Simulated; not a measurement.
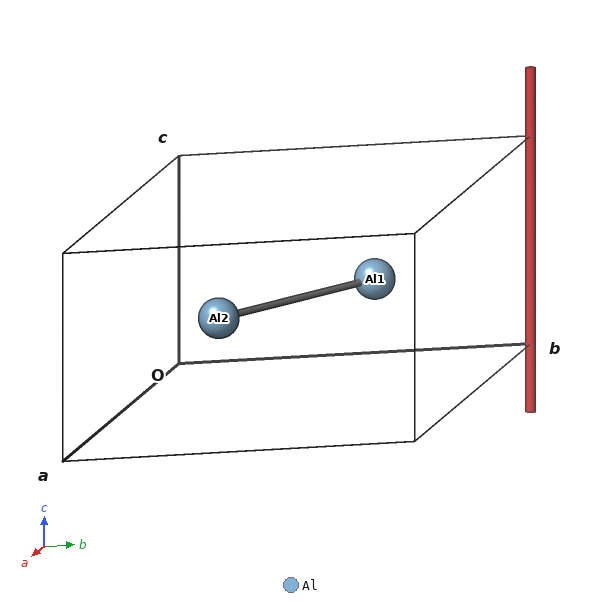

For Al, the geometry relaxed with DFT PBE, scalar-relativistic, plane waves, PAW; the starting structure was generated, so it need not be a known form of this composition: the coloured rod is the axis of a symmetry operation of the crystal. Symmetry computed with spglib at a tolerance of 0.002 Å; standard conventional cell.

a = 4.547 Å, b = 4.547 Å, c = 2.754 Å, α = 90.00°, β = 90.00°, γ = 120.00°.

```tsv
atom	x	y	z
Al1	0.3333	0.6667	0.5000
Al2	0.6667	0.3333	0.5000
```

Take the operation x, y, z → x−y+1, x+1, z.

Q: What kind of operation is it, and where does it lie?

A: It is a 6-fold rotation, about the line along [0 0 1] through (0, 1, 1/2).

Q: Onto which atom does it carry each atom (up to whole multiples of a, b and c)?

A: Al1 → Al2, Al2 → Al1.

Cost: the PBE cell relaxation behind this (2 atoms in its input) took 14 s of wall time on one thread of Intel Xeon Platinum 8488C (Sapphire Rapids), with a peak memory of 0.55 GiB. The host was shared with other jobs. The program was a development build.
